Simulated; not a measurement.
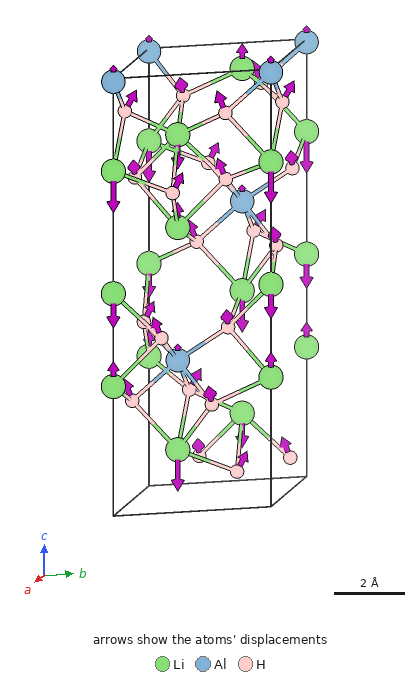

One vibrational mode of solid Li₃AlH₆ (a generated structure) at the zone centre. The purple arrows are the displacements of the atoms (eigenvector over the root of the mass), of arbitrary overall length and sign. A ball-and-stick model of the conventional cell (3 times the calculation's cell), seen slightly off an axis. Lengths and directions refer to the drawn axes.

The calculation used DFT PBE, scalar-relativistic, plane waves, PAW.

The input:
```yaml
crystal:
  lattice:
    - [2.3894829564, 1.3795686281, 4.2929088937]
    - [-2.3894829564, 1.3795686281, 4.2929088937]
    - [0.0, -2.7591372563, 4.2929088937]
  atoms:
    - { symbol: Li, position: [0.7038566098, 0.7038566098, 0.7038566098] }
    - { symbol: Li, position: [0.2119234758, 0.2119234758, 0.2119234758] }
    - { symbol: Li, position: [0.4919048117, 0.4919048117, 0.4919048117] }
    - { symbol: Al, position: [0.0072393702, 0.0072393702, 0.0072393702] }
    - { symbol: H, position: [0.1029663476, 0.8031340162, 0.3763571092] }
    - { symbol: H, position: [0.8031340162, 0.3763571092, 0.1029663476] }
    - { symbol: H, position: [0.8977876095, 0.263637512, 0.6466467684] }
    - { symbol: H, position: [0.3763571092, 0.1029663476, 0.8031340162] }
    - { symbol: H, position: [0.6466467684, 0.8977876095, 0.263637512] }
    - { symbol: H, position: [0.263637512, 0.6466467684, 0.8977876095] }
basis:
  ecutwfc: 420
kpoints:
  mp_grid: { grid: [6, 6, 6] }
hamiltonian:
  xc: pbe
scf:
  occupations: { method: fixed }
output:
  eigenvalues: true
phonons:
  method: dfpt
  dielectric: true
  rigid_motions: translations
  eigenvectors: true
  qmesh: [2, 2, 2]
  temperatures: { t_max: 1000, t_step: 100 }
  qpath:
    path:
      - [[0.0, 0.0, 0.0], [-0.5, -0.5, -0.5], [-0.5, -0.23551478, -0.76448522]]
      - [[-0.23551478, 0.23551478, -0.5], [0.0, 0.0, -0.5], [0.0, 0.0, 0.0], [0.0, 0.36775739, -0.36775739]]
      - [[-0.36775739, 0.0, -0.63224261], [-0.5, 0.0, -0.5], [0.0, 0.0, 0.0]]
    npoints: 8
```

Run as
```bash
dft run input.yaml --threads 4 --pin off --max-ram 8192MiB --backend cpu --events-out ev --progress --plain --runs-dir out
```

Frequencies are those without the non-analytic (LO–TO) term.

Question: Give the symmetry, activity and frequency of this mode.

Answer: This is the A mode at 339 cm⁻¹, optical level 5 of 17, counted from below (close levels taken together), infrared- and Raman-active by symmetry. The kinetic energy is shared as Li 80 %, H 12 %, Al 8 %. Its infrared intensity is 19 (D/Å)²/amu.

Timing: the PBE phonon run behind this took 5.3 min of wall time on 4 threads of Arm Neoverse V1, with a peak memory of 0.97 GiB. The host was shared with other jobs. The program was a development build.
